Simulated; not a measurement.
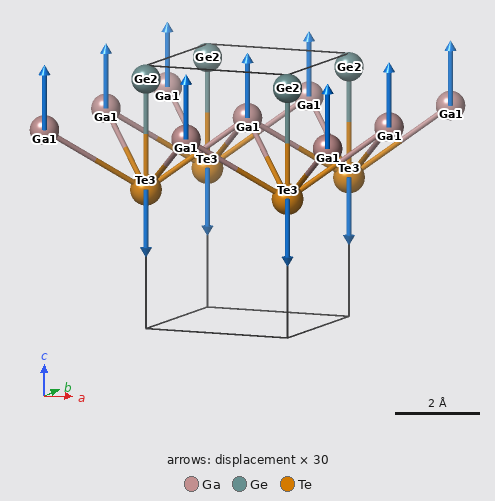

A relaxation of crystalline GaGeTe (a generated structure, set up in P4mm). The starting structure is drawn; blue arrows show the displacements (the part carried along by the change of the cell is left out), 30 times their true length.

A ball-and-stick model of the cell of the calculation, seen slightly off an axis.

The calculation used an electronic-structure code, DFT PBE, scalar-relativistic, plane waves, PAW. Set-up: plane-wave cutoff 420 eV; k-point mesh 12 × 12 × 8; occupations gaussian; smearing width 0.1 eV; no spin polarisation; cell and atoms relaxed; force threshold 0.01 eV/Å; at most 80 steps.

### What happened in the run?

The largest move relative to the cell is that of Te3, 0.055 Å along −c. Largest moves by element: Te 0.055 Å, Ga 0.053 Å, Ge 0.002 Å. The volume changes by −2.5 %, with a = b 3.712 → 3.701 Å (−0.3 %), c 6.402 → 6.276 Å (−2.0 %). Near-neighbour distances that change, for instance: Ga1–Te3 3.075 → 3.109 Å, Ge2–Te3 2.693 → 2.697 Å. Bond angles that change, for instance: Te3–Ga1–Te3 117.2° → 114.6°, Ga1–Te3–Ga1 117.2° → 114.6°. The space group stays P4mm (No. 99). Over 3 accepted moves (4 points after the start) the energy falls by 4.7 meV per cell of the calculation. The largest force component goes from 0.081 to 0.0045 eV/Å. The pressure goes from −0.15 to −0.02 GPa. The SCF was repeated once at an unchanged geometry on a basis and grid sized afresh for the cell, which shifted the energy by 0.4 meV per cell of the calculation at most.

Cost: the PBE cell relaxation behind this (3 atoms in its input) took 2.7 min (wall time) on one thread of Intel Xeon Platinum 8259CL (Skylake/Cascade Lake), with a peak memory of 0.62 GiB. The command was `dft run input.yaml --threads 1 --pin off --max-ram 2560MiB --backend cpu --events-out ev --progress --plain --runs-dir out`. The host was shared, and the program was a development build.
